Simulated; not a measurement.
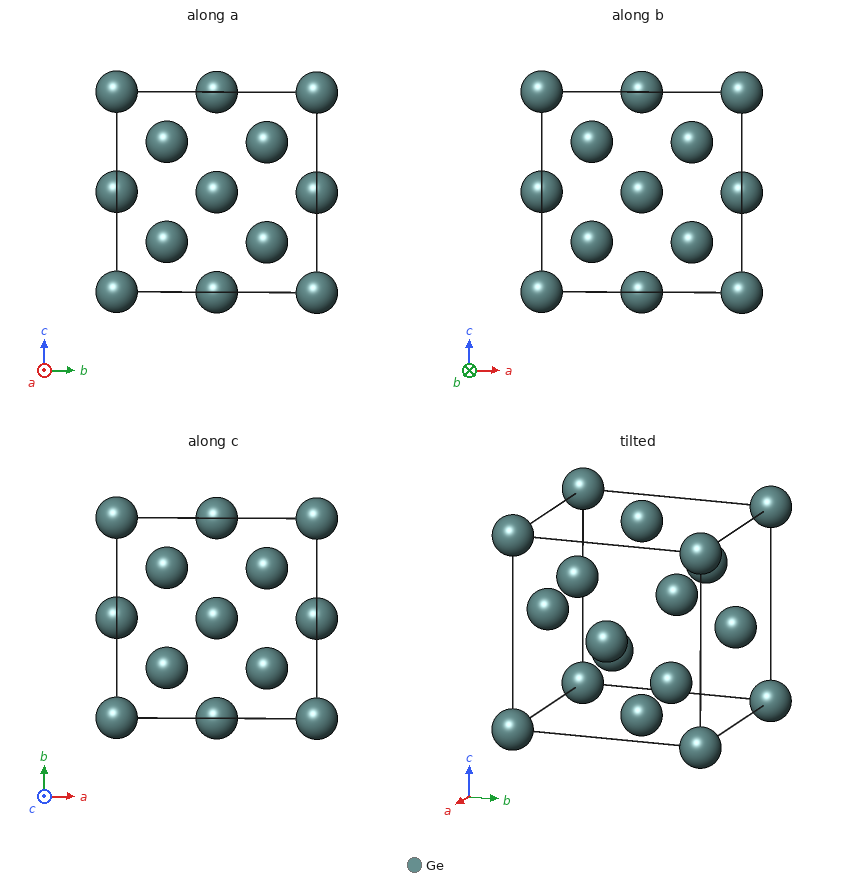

Spheres-only drawing of the structure, looking along the a axis, along the b axis, along the c axis and slightly off an axis. The wireframe shows the drawn cell (a repeat of the simulation cell).

Lattice parameters: a = 5.6891 Å, b = 5.6891 Å, c = 5.6891 Å, α = 90.263°, β = 90.263°, γ = 90.263°.

Record the structure as a CIF in P1 with every atom of the cell, with free fractional coordinates to two decimals.

Answer.
```cif
data_structure
_symmetry_space_group_name_H-M 'P 1'
_symmetry_Int_Tables_number 1
_cell_length_a 5.6891
_cell_length_b 5.6891
_cell_length_c 5.6891
_cell_angle_alpha 90.263
_cell_angle_beta 90.263
_cell_angle_gamma 90.263
_cell_volume 184.13
loop_
_atom_site_label
_atom_site_type_symbol
_atom_site_fract_x
_atom_site_fract_y
_atom_site_fract_z
_atom_site_occupancy
Ge1 Ge 0.50 0.00 0.50 1
Ge2 Ge 0.00 0.50 0.50 1
Ge3 Ge 0.00 0.00 0.00 1
Ge4 Ge 0.50 0.50 0.00 1
Ge5 Ge 0.25 0.25 0.25 1
Ge6 Ge 0.75 0.75 0.25 1
Ge7 Ge 0.75 0.25 0.75 1
Ge8 Ge 0.25 0.75 0.75 1
```

The model was built from a structure type filled with this element by a generator (whether the element takes this form wasn't checked). The cell was then strained or its atoms displaced on purpose. A calculation with the program used it as input.

Cost: the HSE06 single point behind this (2 atoms in its input) needed 43 s (wall time) on 4 threads of Arm Neoverse V1, with a peak memory of 1.2 GiB. Command: `dft run input.yaml --threads 4 --pin off --max-ram 4608MiB --backend cpu --events-out ev --progress --plain --runs-dir out`. The host was shared, and the program was a development build.
